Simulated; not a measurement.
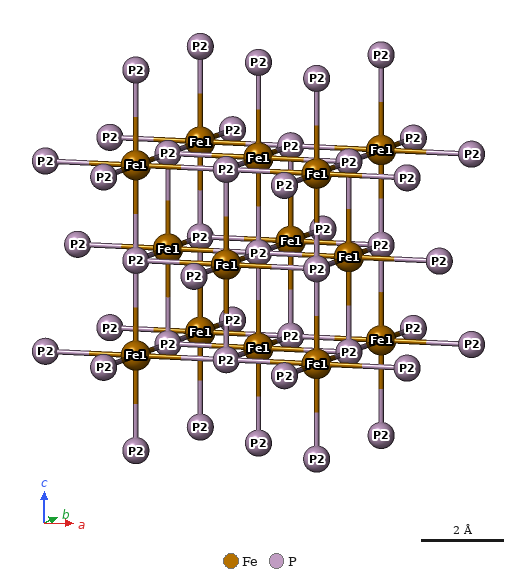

The starting point is crystalline FeP (a generated structure, set up in Fm-3m). A ball-and-stick model of the conventional cell (4 times the calculation's cell), seen slightly off an axis. Lengths and directions refer to the drawn axes.

Theory: DFT, PBE, PAW with the program's default frozen-core files, scalar-relativistic. Settings: plane-wave cutoff 420 eV; k-point mesh 13 × 13 × 13; occupations fermi dirac; smearing width 0.05 eV; collinear spin.

Now this is done to it. All lengths are scaled by +0.8 % (volume +2.5 %), the atoms keeping their fractional coordinates. No relaxation follows.

Q: Predict the response.

A: Among the bonded contacts that change: Fe–P 2.346 → 2.365 Å. The space group stays Fm-3m (No. 225). Energy change: +2.6 meV per atom. The pressure goes from 0.0 to −1.9 GPa. All forces vanish by symmetry. The absolute magnetisation per cell goes from 1.89 to 2.11 μB (net moment 1.78 and 2.00 μB).

Timing: of two timed runs behind this (inputs of 2 atoms), the shorter needed 9.6 s of wall time and the longer 46 s, on one thread (processor not recorded). The program was a development build.
